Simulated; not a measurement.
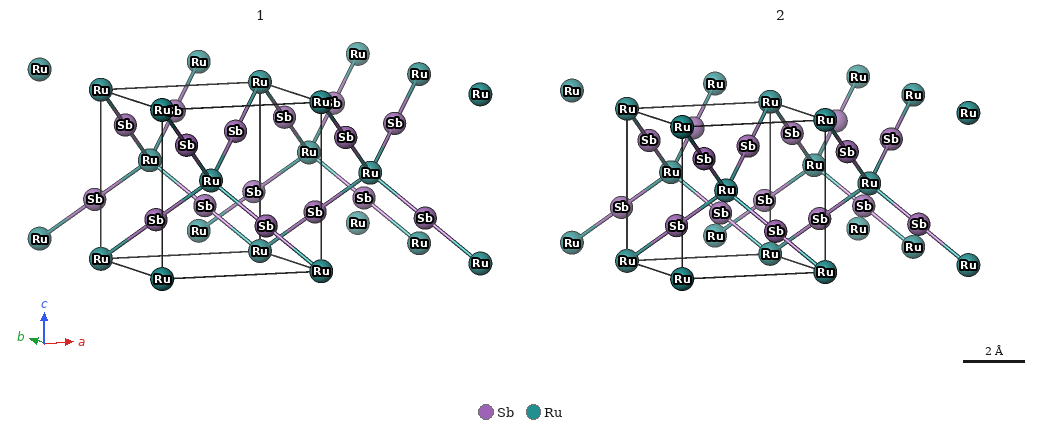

Two geometries of solid Sb₂Ru (built on the Cu2O-224 type type), drawn at one scale. One is the start of a relaxation, the other its converged end. The picture is a ball-and-stick view of the cell of the calculation, repeated 2 × 2 × 1 with one cell outlined, seen slightly off an axis.

Level of theory: DFT, PBEsol, plane waves, PAW. (plane-wave cutoff 420 eV; k-point mesh 4 × 4 × 4; occupations fermi dirac; smearing width 0.03 eV; no spin polarisation; cell and atoms relaxed; force threshold 0.01 eV/Å; at most 120 steps)

**Which of the two is the end point?**

Structure 1 is the relaxed one. The atoms keep their places relative to the cell (all moves are under 0.005 Å). The volume changes by +37.4 %, with a = b = c 5.053 → 5.618 Å (+11.2 %). Some distances before and after: Ru–Sb 2.188 → 2.433 Å. The space group stays Pn-3m (No. 224). Over 6 accepted moves (8 points after the start) the energy falls by 1006 meV per atom. All forces vanish by symmetry, so only the cell relaxes. Pressure: 53.69 GPa at the start and 0.00 GPa at the end. At 2 points the geometry stayed and the basis and grid were re-selected for the new cell (energy shift of 11.6 meV per atom at most each time).

The PBEsol relaxation behind this (6 atoms in its input) took 20 s (wall time) on 2 threads of Arm Neoverse V2, with a peak memory of 0.48 GiB. Launch command: `dft run input.yaml --threads 2 --pin off --max-ram 2211MiB --backend cpu --events-out ev --progress --plain --runs-dir out`. The host was shared, so the time is rough. The program was a development build.
